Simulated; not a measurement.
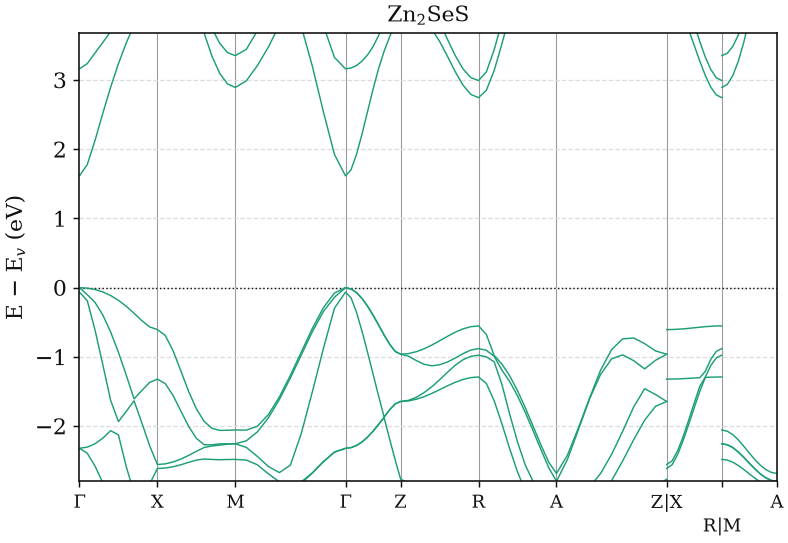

Band structure. Energies are counted from the top of the valence band.

System: Zn$_{2}$SeS (ordered alloy on zincblende lattice), space group P-4m2 (No. 115), 4 atoms in the cell, relaxed with r2SCAN; a = 3.909 Å, c = 5.523 Å (tetragonal axes).

Level of theory: PBE, built-in PAW set, no spin polarisation, no spin-orbit coupling, 6×6×6 k mesh, 420 eV cutoff.

> Read off the fundamental gap and say whether it is direct.

The bands leave a gap. The gap along this path is 1.61 eV and direct: both edges lie at Γ.

> How many bands meet at the valence-band top?

Two bands meet at the valence-band top at Γ: it is doubly degenerate (spin aside). The next level lies only 0.07 eV lower.

Spin-orbit coupling is left out, which matters for Se. LDA, GGA and most meta-GGA functionals understate gaps. The cell was built by a generator and needn't be a form met in nature.

The PBE band structure behind this (4 atoms in its input) took 12 s on 2 threads of Arm Neoverse V1. The command was `dft run input.yaml --threads 2 --pin off --max-ram 2211MiB --backend cpu --events-out ev --progress --plain --runs-dir out`. The host was shared with other jobs. The program was a development build.
